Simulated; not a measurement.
# Ni: one change and its effect

System: Ni (Fd-3m, 2 atoms in the cell).
Method of the first run: DFT, HSE06, plane waves (420 eV) with PAW, scalar-relativistic, no spin polarisation.

The geometry comes from this level: PBE. Text and figures count atoms from 1; the logs count them from 0 in places.

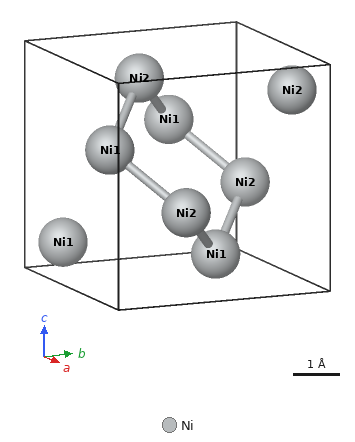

**Figure 1.** The structure as given in the input (ball-and-stick view of the cell 4 times as large as that of the calculation, set on its symmetry axes, seen slightly off an axis; atoms are numbered from 1 in the order of the input). Near neighbours in the crystal (not all of them lie inside the picture): Ni has 4 Ni at 2.21 Å.

### Input file, the first run
```yaml
crystal:
  lattice:
    - [0.0, 2.5484878774, 2.5484878774]
    - [2.5484878774, 0.0, 2.5484878774]
    - [2.5484878774, 2.5484878774, 0.0]
  atoms:
    - { symbol: Ni, position: [0.125, 0.125, 0.125] }
    - { symbol: Ni, position: [0.875, 0.875, 0.875] }
hamiltonian:
  xc: hse06
  pseudopotentials:
    kind: paw
    paw:
      Ni: "pseudopotentials/Ni.paw"
basis:
  ecutwfc: 420
  fft_grid_basis: typed
kpoints:
  mp_grid: { grid: [6, 6, 6], shift: [0, 0, 0] }
magnetization:
  spin_polarized: false
scf:
  occupations: { method: fermi_dirac, width: 0.1 }
```

Command:
```bash
dft run input.yaml --threads 4 --pin off --max-ram 8192MiB --backend cpu --events-out ev --progress --plain --runs-dir out
```

Hardware: 4 threads of Arm Neoverse V1, 24 GiB of memory available, shared host.

### Output, shortened to warnings, some set-up lines, iterations and results (the first run)
```
Basis set: ecut = 420 eV, 645 PW (Γ)
Symmetry: 48 space group operations
k-points: 16 of 216
Initial density: superposition of atomic densities (neutral atoms: chi_scale 0, normalization atom), corrected by the library's trained network
[...]
SCF iter   1: F=—  HF=-11676.969951 eV  |F-HF|=—  |Δ(HF+E_count)|=         —  Δρ=8.34e-3  dr2=1.19e-2  ethr=1.77e-3  ⟨swp⟩=6.6  Hψ=1585  notcnv=0
SCF iter   2: F=—  HF=-11676.969280 eV  |F-HF|=—  |Δ(HF+E_count)|=   6.71e-4  Δρ=5.15e-3  dr2=2.72e-3  ethr=3.31e-5  ⟨swp⟩=3.4  Hψ=889  notcnv=0
SCF iter   3: F=—  HF=-11676.968634 eV  |F-HF|=—  |Δ(HF+E_count)|=   6.46e-4  Δρ=2.47e-3  dr2=1.10e-3  ethr=7.55e-6  ⟨swp⟩=3.4  Hψ=842  notcnv=0
SCF iter   4: F=—  HF=-11676.968538 eV  |F-HF|=—  |Δ(HF+E_count)|=   9.59e-5  Δρ=8.22e-4  dr2=1.38e-4  ethr=3.06e-6  ⟨swp⟩=2.0  Hψ=656  notcnv=0
SCF iter   5: F=—  HF=-11676.968556 eV  |F-HF|=—  |Δ(HF+E_count)|=   1.81e-5  Δρ=1.14e-4  dr2=1.35e-6  ethr=4.23e-9  ⟨swp⟩=3.4  Hψ=1725  notcnv=0
[... 18 lines ...]
SCF iter   3: F=—  HF=-11671.973841 eV  |F-HF|=—  |Δ(HF+E_count)|=   4.15e-6  Δρ=8.68e-5  dr2=9.60e-7  ethr=2.16e-9  ⟨swp⟩=3.8  Hψ=1491  notcnv=0
SCF iter   4: F=—  HF=-11671.973842 eV  |F-HF|=—  |Δ(HF+E_count)|=   6.59e-7  Δρ=3.43e-5  dr2=1.53e-7  ethr=2.16e-9  ⟨swp⟩=3.0  Hψ=822  notcnv=0
SCF iter   5: F=—  HF=-11671.973842 eV  |F-HF|=—  |Δ(HF+E_count)|=   1.82e-7  Δρ=3.83e-5  dr2=2.76e-7  ethr=3.32e-10  ⟨swp⟩=3.4  Hψ=846  notcnv=0
SCF iter   6: F=-11671.973842 eV  HF=-11671.973842 eV  |F-HF|=2.60e-9  |Δ(HF+E_count)|=   5.21e-8  Δρ=1.09e-5  dr2=2.03e-8  ethr=3.32e-10  ⟨swp⟩=3.7  Hψ=848  notcnv=0
SCF 3 converged in 6 iterations: F = -11671.973842 eV  dr2 = 2.03e-8
hybrid outer 2: dexx = +1.381e-5 eV, tail = 6.39e-7 eV, Δε = 1.27e-2 eV (about 1.56e-3 eV left of the loop's levels)
hybrid SCF converged: 2 outer / 16 inner (+9 warm-up), last move |dexx| = 1.38e-5 eV, tail = 6.39e-7 eV
Stability not checked: this state was not tested for a lower state beside it, because the functional holds exact exchange (a hybrid, or Hartree-Fock), whose exchange loop this test does not read (fock_operator; see scf.lower_state_search)
Free energy (F): -11671.973840 eV
Frozen-core exchange: fock
Harris-Foulkes:  -11671.973840 eV  (|F-HF|=2.60e-9)
Internal energy: -11671.799704 eV  (E = F + TS)
E sigma→0 (E₀):  -11671.886772 eV
Entropy (-TS):   -0.174136 eV (-87.068 meV/atom)
Fermi energy:    9.636662 eV
--- Per-component energies (eV) ---
  E_band       = -935.069636
  E_kinetic    = 569.565662
  E_local      = -8955.080090  (includes V_loc(G=0)·N_el)
  E_nonlocal   = 1297.248334
  E_hartree    = 3790.398987
  E_xc         = -133.158456
  E_vxc        = -169.761785  (∫ρ·V_xc dr)
  E_exx        = -190.126721  (= α·E_x^exact, valence–valence)
  E_paw        = -3119.443951  (= ΣΔE_a)
  E_vpaw       = -877.576220  (= ΣTr[D̂ρ^β])
  E_aug_tail   = 0.001240  (compensation charges beyond the density's cutoff)
  E_ewald      = -4930.772169
  E_core_change = -0.432539  (= ΣΔE_core)
  E_smearing   = -0.174136  (= −TS)
  E_closure    = -0.000000  (closes the sum)
  Σ components = -11671.973840   (vs F -11671.973840, Δ=0.00e0)
  guard bands above this table: 2 of the run's 22 bands. The solve was not asked for them (output.publish_guard_bands: true or output.eigenvalues: true publishes all)
```

The second run used a changed input.

### The two runs side by side

| quantity | the first run | the second run |
| --- | --- | --- |
| outcome | converged | converged |
| free energy per atom (eV) | −5835.9869 | −5838.4839 |
| energy per atom, smearing taken to zero (eV) | −5835.9434 | −5838.4316 |
| SCF iterations | 25 | 7 |
| irreducible k-points | 16 | 16 |
| plane waves at Γ | 645 | 645 |

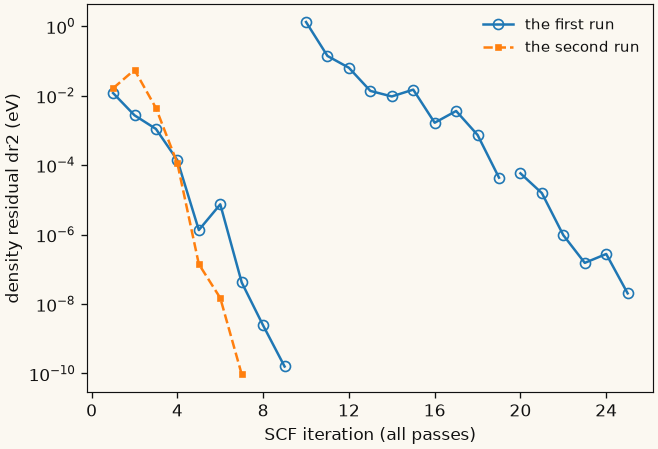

**Figure 2.** Convergence of the two runs: density residual dr2 against the SCF iteration. A break in a curve parts two SCF passes. The first run takes 25 iterations in all, and the second run takes 7.

What was changed in the input?

The change (lines with − go, lines with + come):
```diff
-  xc: hse06
+  xc: pbe
```

The total energies belong to different methods, so their difference says nothing on which is more stable or more accurate. The functional changes from HSE06 to PBE. The SCF takes 7 iterations against 25.

### Output (the second run)
```
Engine: dft, aarch64-unknown-linux-gnu
Pseudopotentials: kind: paw
Pseudopotential: Ni, paw, valence charge 18, recommended cutoff 420 eV (normal), [file]
Functional definition: PBE
  parameter kappa = 0.804
  parameter beta = 0.06672455060314922
  exchange = pbe_x(kappa = kappa, mu = beta*pi^2/3)
  correlation = pbe_c(beta = beta)
Crystal: 2 atoms, lattice volume = 33.104 Å³
Basis set: ecut = 420 eV, 645 PW (Γ)
Bands: 22, of which v1, the nominal top of the filled ones, is band 18 counted from 1 (17 counted from 0)
Symmetry: 48 space group operations
Space group: Fd-3m (ITA 227), of the structure as read, at distance tolerance 3.2e-5 Å
k-points: 16 of 216
Non-local potential: Ni, projectors of the file, l = 0: 3, l = 1: 2, l = 2: 3, l = 3: 1
PAW form: soft (Blöchl's): semilocal exchange-correlation on the pseudo side does not see the compensation charge
PAW one-centre angular grid: Ni, 590 points (default); XC on 64 Gauss nodes
Initial density: superposition of atomic densities (neutral atoms: chi_scale 0, normalization atom), corrected by the library's trained network
Initial wavefunctions: pseudopotential atomic-orbital guess
Functional: x = pbe(κ = 0.804, μ = 0.2195149727645171), c = pbe(β = 0.06672455060314922)
SCF iter   1: F=—  HF=-11676.969569 eV  |F-HF|=—  |Δ(HF+E_count)|=         —  Δρ=9.57e-3  dr2=1.63e-2  ethr=1.77e-3  ⟨swp⟩=5.3  Hψ=1328  notcnv=0
preconditioner: auto → LDOS  [metal: Δε(μ)=0.010 eV  Ē_g=5.962 eV  σ=0.100 eV  W_gap=0.02  n_scr=14 (ndim 8)  ℏωp=28.9 eV  f_vac=0.051  D(μ)=6.91/eV (n_scr^D=136)  β→1.0]
SCF iter   2: F=—  HF=-11676.977397 eV  |F-HF|=—  |Δ(HF+E_count)|=   7.83e-3  Δρ=1.77e-2  dr2=5.53e-2  ethr=4.52e-5  ⟨swp⟩=2.0  Hψ=824  notcnv=0
SCF iter   3: F=—  HF=-11676.968524 eV  |F-HF|=—  |Δ(HF+E_count)|=   8.87e-3  Δρ=4.87e-3  dr2=4.40e-3  ethr=4.52e-5  ⟨swp⟩=2.0  Hψ=670  notcnv=0
SCF iter   4: F=—  HF=-11676.967723 eV  |F-HF|=—  |Δ(HF+E_count)|=   8.01e-4  Δρ=7.63e-4  dr2=1.12e-4  ethr=1.22e-5  ⟨swp⟩=2.2  Hψ=535  notcnv=0
SCF iter   5: F=—  HF=-11676.967703 eV  |F-HF|=—  |Δ(HF+E_count)|=   1.97e-5  Δρ=3.08e-5  dr2=1.41e-7  ethr=3.11e-7  ⟨swp⟩=2.1  Hψ=481  notcnv=0
SCF iter   6: F=—  HF=-11676.967702 eV  |F-HF|=—  |Δ(HF+E_count)|=   1.02e-6  Δρ=9.14e-6  dr2=1.49e-8  ethr=2.78e-10  ⟨swp⟩=3.3  Hψ=1004  notcnv=0
SCF iter   7: F=-11676.967702 eV  HF=-11676.967702 eV  |F-HF|=5.46e-11  |Δ(HF+E_count)|=   2.09e-9  Δρ=7.43e-7  dr2=9.43e-11  ethr=4.14e-11  ⟨swp⟩=1.2  Hψ=941  notcnv=0
SCF 1 converged in 7 iterations: F = -11676.967702 eV  dr2 = 9.43e-11
  greatest PAW one-centre occupation: 1.001 electrons in one spin orbital (limit 2), on the Ni atom at site 1 (counted from 0), in its partial waves of l = 1
SCF converged after 7 iterations
Free energy (F): -11676.967702 eV
Harris-Foulkes:  -11676.967702 eV  (|F-HF|=5.46e-11)
Internal energy: -11676.758612 eV  (E = F + TS)
E sigma→0 (E₀):  -11676.863157 eV
Entropy (-TS):   -0.209090 eV (-104.545 meV/atom)
Fermi energy:    10.321635 eV
--- Per-component energies (eV) ---
  E_band       = -840.128559
  E_kinetic    = 563.695359
  E_local      = -8907.067679  (includes V_loc(G=0)·N_el)
  E_nonlocal   = 1279.016057
  E_hartree    = 3750.167119
  E_xc         = -165.971305
  E_vxc        = -213.698972  (∫ρ·V_xc dr)
  E_paw        = -3265.827219  (= ΣΔE_a)
  E_vpaw       = -1062.409727  (= ΣTr[D̂ρ^β])
  E_aug_tail   = 0.001227  (compensation charges beyond the density's cutoff)
  E_ewald      = -4930.772169
  E_smearing   = -0.209090  (= −TS)
  E_closure    = 0.000000  (closes the sum)
  Σ components = -11676.967702   (vs F -11676.967702, Δ=0.00e0)
```

For both runs: The run has no spin polarisation, so a magnetic state may lie lower.

Timing: of two timed runs behind this (inputs of 2 atoms), the shorter took 0.33 s of wall time and the longer 5.9 s, on 4 threads of Arm Neoverse V1. The machines were shared with other jobs. The program was a development build.
